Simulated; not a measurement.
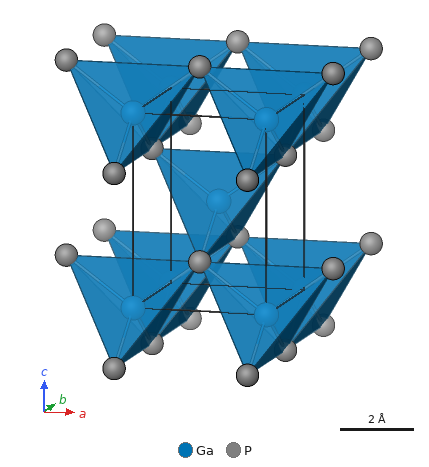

Polyhedral representation of a periodic structure, projected slightly off an axis. The outline marks the conventional unit cell. A few atoms beyond the faces are included.

GaP, space group Imm2 (No. 44), a = 3.803 Å, b = 3.905 Å, c = 5.451 Å, α = 90.00°, β = 90.00°, γ = 90.00°. The structure comes from a structure type filled with these elements by a generator (whether the compound takes this form wasn't checked). The cell was then strained or its atoms displaced on purpose. An electronic-structure calculation with the program was run on it.

This one geometry was computed with an electronic-structure code (DFT, plane waves, PAW) at three levels of theory: HSE06, PBE and r2SCAN. It was relaxed with r2SCAN and then strained.

> Which level gives the highest pressure at this volume, and what does that say about its equilibrium volume?

Highest: PBE (2.5 GPa), which points to the largest equilibrium volume. Lowest, with the smallest volume: r2SCAN (0.1 GPa). Levels within 0.5 GPa of each other can't be told apart.

> How does the band gap change with the level of theory?

PBE: a gap of 1.41 eV, indirect; r2SCAN: a gap of 1.65 eV, indirect; HSE06: a gap of 2.06 eV, indirect.

> Collect the results in a table.

| level | cutoff (eV) | k-mesh of the run's cell | gap (eV) | pressure (GPa) |
| --- | --- | --- | --- | --- |
| HSE06 | 420 | 6×6×6 | 2.06 | 0.7 |
| PBE | 420 | 8×8×8 | 1.41 | 2.5 |
| r2SCAN | 500 | 8×8×8 | 1.65 | 0.1 |

Gaps are taken on the k-mesh, the band path or extra points of each run.

Wall-clock times with 2 atoms in the input: PBE single point, 2.3 s; r2SCAN single point, 4.8 s; HSE06 single point, 41 s. They ran on 4 threads (processor not recorded). Launch command: `dft run input.yaml --threads 4 --pin off --max-ram 3686MiB --backend cpu --events-out ev --progress --plain --runs-dir out`. The times give a sense of scale, and aren't a controlled comparison. The program was a development build.
